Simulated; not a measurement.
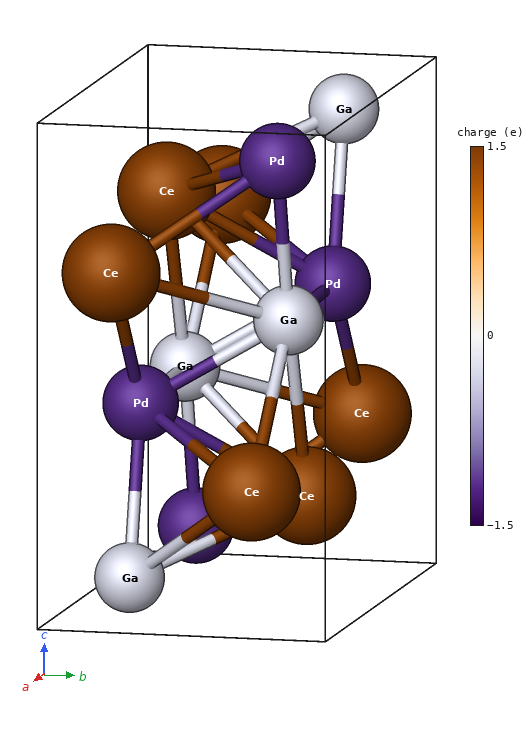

An orthographic ball-and-stick view of the structure, slightly off an axis. Atoms at the boundary of the simulation cell (the box) are drawn once for each face, edge or corner they touch. The atoms of this CeGaPd cell are coloured by their Bader charge.

Run with an electronic-structure code, DFT, PAW plane waves, r2SCAN and these settings: a kinetic-energy cutoff of 500 eV, k-point mesh 3×5×3, Fermi-Dirac smearing of 0.1 eV, no spin polarisation (a spin-restricted run, not always the ground state).

**What charges do the elements carry?**

Most positive: Ce; most negative: Pd. Charges: about Ce +1.4 e; Ga -0.3 e; Pd -1.2 e.

The cell started as a generated cell, made by putting these elements into a known structure type (the compound may or may not exist in this form). The atoms were relaxed in a fixed cell with DFT, PAW plane waves, r2SCAN.

Timing: the run behind this (12 atoms in its input) took 5.5 min of wall time on 2 threads (processor not recorded). The command was `dft run input.yaml --threads 2 --pin off --max-ram 3584MiB --backend cpu --events-out ev --progress --plain --runs-dir out`. The program was a development build.
